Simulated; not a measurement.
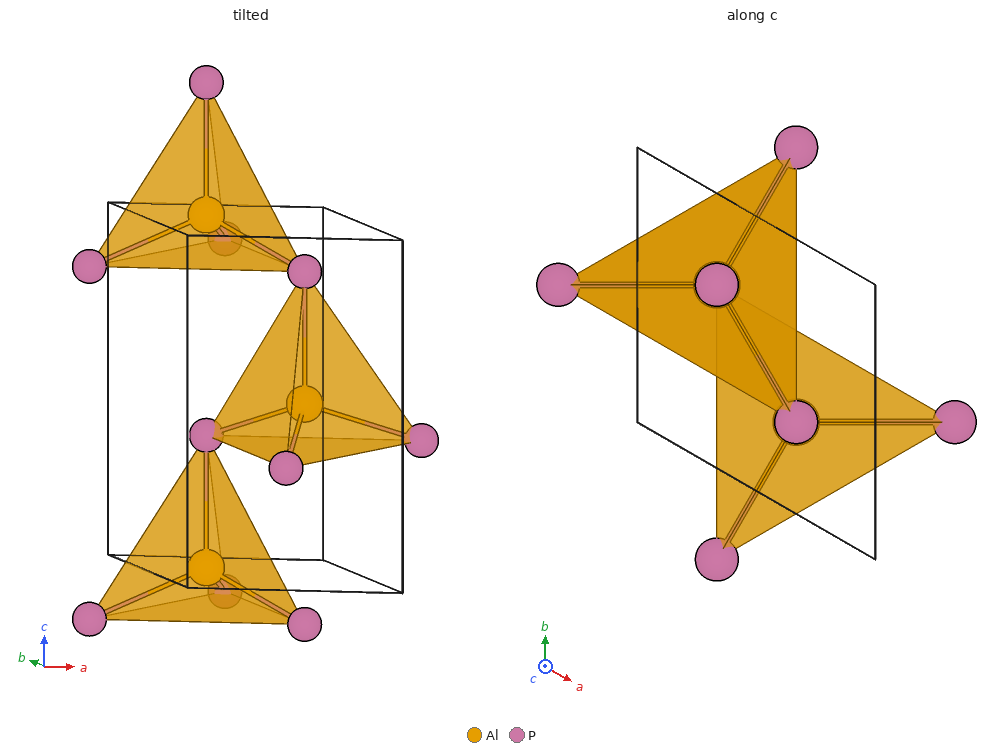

An orthographic polyhedral view of the structure, slightly off an axis and along the c axis. The frame is the conventional unit cell; atoms at its boundary are shown with their periodic copies. A few atoms beyond the faces are included.

AlP, space group P6_3mc (No. 186), a = 3.98 Å, b = 3.98 Å, c = 6.54 Å, α = 90.00°, β = 90.00°, γ = 120.00°.

Theory: DFT, r2SCAN, plane waves, PAW. Numerical settings: E_cut = 500 eV, k-mesh 6×6×4, no spin polarisation.

### How large a gap does the method give, if there is one?

A semiconductor at this level, with a gap of 2.35 eV, indirect; the smallest direct gap is 2.60 eV.

### How large is ε∞?

ε∞ averages 7.5.

Origin of the cell: a structure type filled with these elements by a generator (whether the compound takes this form wasn't checked). The cell was then strained or its atoms displaced on purpose. It was run through an electronic-structure code as a DFT input.

Cost: the run behind this (4 atoms in its input) took 67 s of wall time on 2 threads of AMD EPYC 7R13 (Zen 3), with a peak memory of 1.2 GiB. The host was shared, and the program was a development build.
